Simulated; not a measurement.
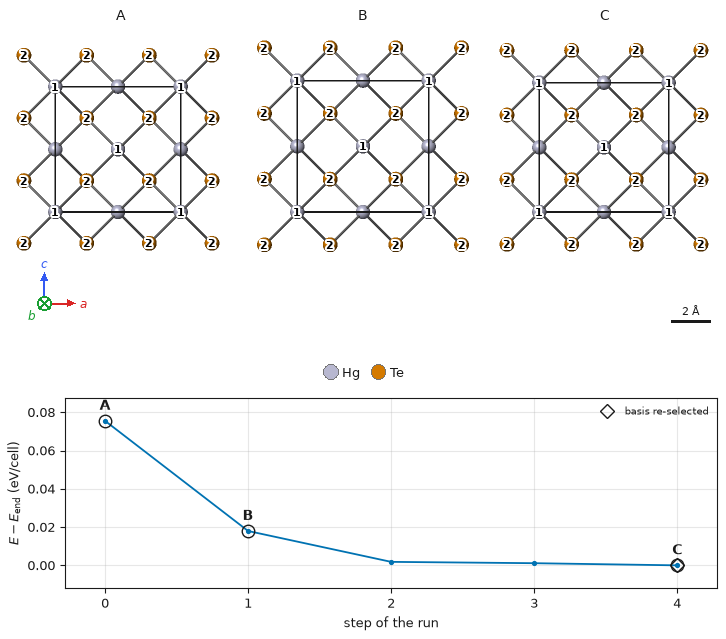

Frames of a relaxation of crystalline HgTe (a generated structure, set up in F-43m), marked on the history of the run. The picture is a ball-and-stick view of the conventional cell (4 times the calculation's cell), seen along the b axis. Lengths and directions refer to the drawn axes.

Level of theory: DFT PBE, scalar-relativistic, plane waves, PAW. (plane-wave cutoff 420 eV; k-point mesh 12 × 12 × 12; occupations gaussian; smearing width 0.1 eV; no spin polarisation; cell and atoms relaxed; force threshold 0.005 eV/Å; at most 80 steps)

Q: Describe the path.

A: After 3 accepted moves (4 points after the start) the energy has fallen by 75.5 meV per cell of the calculation. All forces vanish by symmetry, so only the cell relaxes. The pressure goes from 4.06 to 0.02 GPa. At 1 point the geometry stayed and the basis and grid were re-selected for the new cell (energy shift of 1.1 meV per cell of the calculation at most each time). No atom moves by more than 0.005 Å relative to the cell. The drawn cell changes as follows: a = b = c 6.447 → 6.650 Å (+3.1 %); the volume changes by +9.7 %. Among the contacts that change: Hg1–Te2 2.792 → 2.879 Å. The space group stays F-43m (No. 216). Energy changes below include the shifts from bases selected anew. From step 0 to 1: volume +15.0 %, energy −57.6 meV per cell of the calculation. From step 1 to 4: volume −4.6 %, energy −17.9 meV per cell of the calculation.

Cost: the PBE cell relaxation behind this (2 atoms in its input) took 12 s on 4 threads of Arm Neoverse V2, with a peak memory of 0.49 GiB. The command was `dft run input.yaml --threads 4 --pin off --max-ram 9216MiB --backend cpu --events-out ev --progress --plain --runs-dir out`. The host was shared, and the program was a development build.
